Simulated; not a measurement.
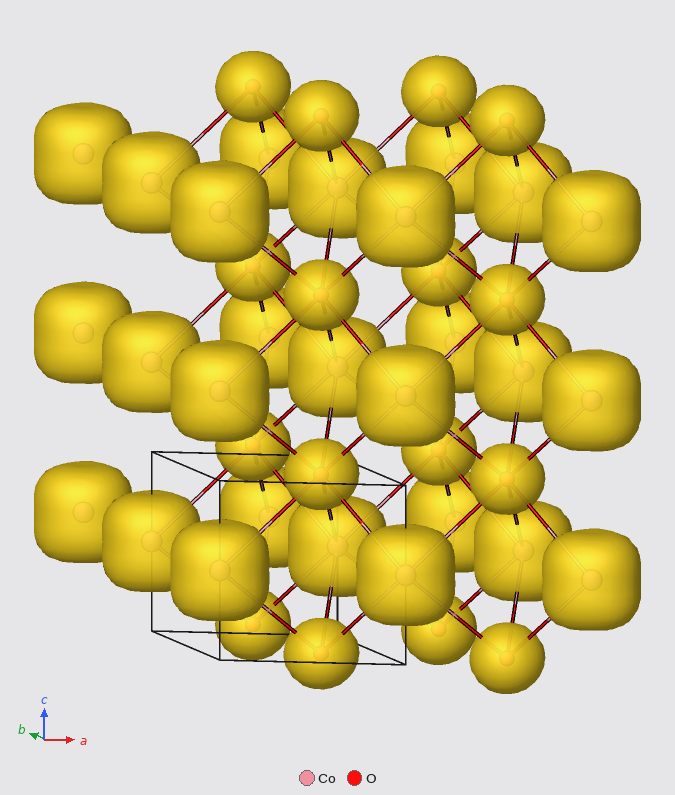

*CoO. Isosurfaces of the spin density at +0.2 (yellow) and −0.2 e/Å³ (cyan), seen slightly off an axis. Sticks mark near contacts.*

Space group P-6m2; a generated structure, not necessarily the stable one; spin-polarised.

Level of theory: Kohn-Sham DFT of a periodic cell, PBE with D4, built-in PAW.

In a PAW calculation such maps are meaningful between the atoms, not at the nuclei.

**Which atoms carry the moments, and with what signs?**

The largest spin moments sit on Co: +2.5 μB in one cell of 2 atoms, with smaller moments on other sites: O (up to +0.43 μB): parallel main moments, as the calculation's own cell holds one site of this kind. The cell of the calculation (2 atoms) carries 3.0 μB of net spin moment. Only one sign reaches the isovalue.

Time and hardware: the PBE+D4 cell relaxation behind this (2 atoms in its input) took 19 s of wall time on 2 threads of Arm Neoverse V2, with a peak memory of 0.3 GiB. The host was shared, and the program was a development build.
